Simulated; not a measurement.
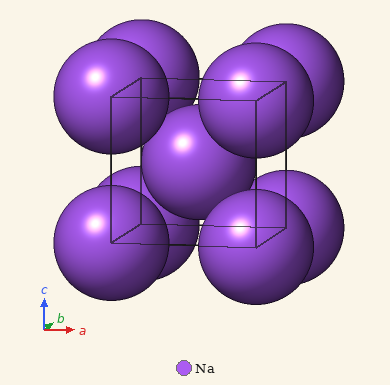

Space-filling drawing of the structure, looking slightly off an axis. One conventional unit cell is outlined, and atoms on its boundary appear in each equivalent place.

Na, body-centred cubic (W type), space group Im-3m (No. 229), a = 4.230 Å, b = 4.230 Å, c = 4.230 Å, α = 90.00°, β = 90.00°, γ = 90.00°. It derives from the standard structure of this element. Earlier steps of the study may have refined or changed the cell and positions. It went into a calculation with the program.

This one geometry was computed with an electronic-structure code (DFT, plane waves, PAW) at three levels of theory: PBEsol, LDA and PBE.

**How does the band gap change with the level of theory?**

All levels give a metal.

**Collect the results in a table.**

| level | cutoff (eV) | k-mesh of the run's cell | gap (eV) | pressure (GPa) |
| --- | --- | --- | --- | --- |
| PBEsol | 600 | 14×14×14 | metal | -0.3 |
| LDA | 600 | 14×14×14 | metal | -0.9 |
| PBE | 420 | 14×14×14 | metal | -0.2 |

Gaps are taken on the k-mesh, the band path or extra points of each run.

Wall times: PBEsol single point, 0.71 s on 4 threads; LDA single point, 0.76 s on 4 threads; PBE single point, 1.4 s on 2 threads. The processor wasn't recorded. The times give a sense of scale, and aren't a controlled comparison. The program was a development build.
